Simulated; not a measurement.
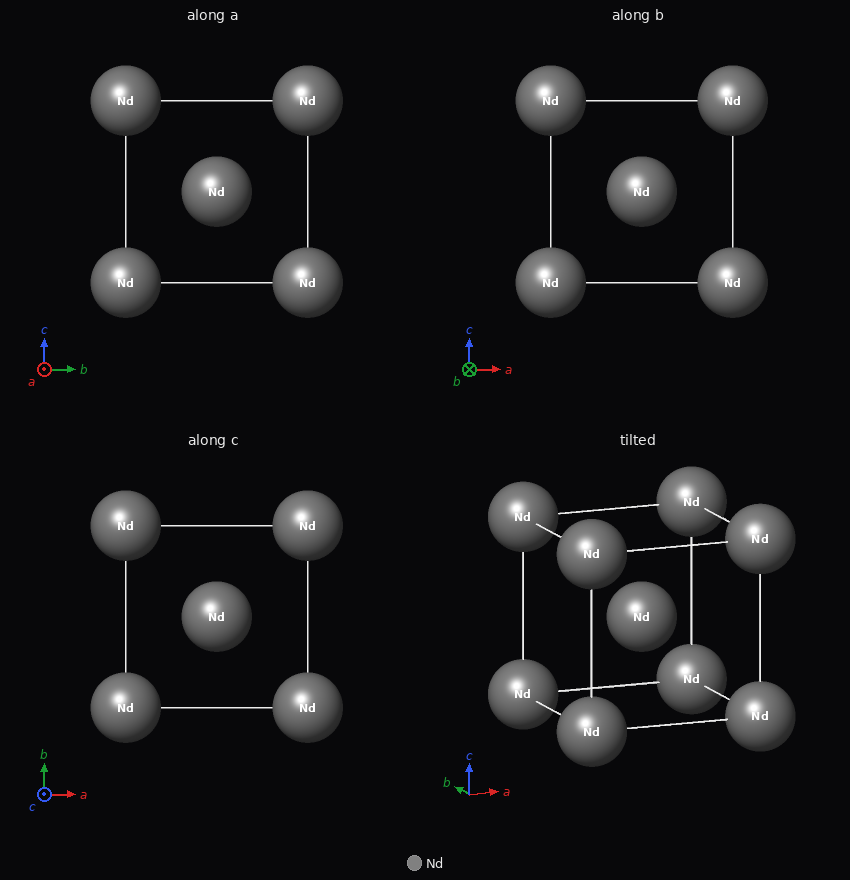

This spheres-only model is shown along the a axis, along the b axis, along the c axis and slightly off an axis. The frame is the conventional unit cell; atoms at its boundary are shown with their periodic copies.

Lattice parameters: a = 4.1835 Å, b = 4.1835 Å, c = 4.1835 Å, α = 90.000°, β = 90.000°, γ = 90.000°.

**Record the structure as a CIF with its space group and independent sites.**

```cif
data_structure
_symmetry_space_group_name_H-M 'I m -3 m'
_symmetry_Int_Tables_number 229
_cell_length_a 4.1835
_cell_length_b 4.1835
_cell_length_c 4.1835
_cell_angle_alpha 90.000
_cell_angle_beta 90.000
_cell_angle_gamma 90.000
_cell_volume 73.22
loop_
_atom_site_label
_atom_site_type_symbol
_atom_site_symmetry_multiplicity
_atom_site_Wyckoff_symbol
_atom_site_fract_x
_atom_site_fract_y
_atom_site_fract_z
_atom_site_occupancy
Nd1 Nd 2 a 0.0000 0.0000 0.0000 1
```

The cell started as a structure type filled with this element by a generator (whether the element takes this form wasn't checked). The cell was then set to another volume. The program was used for an electronic-structure calculation on it.

Time and hardware: the PBE single point behind this needed 2.3 min of wall time on 2 threads (processor not recorded). The program was a development build.
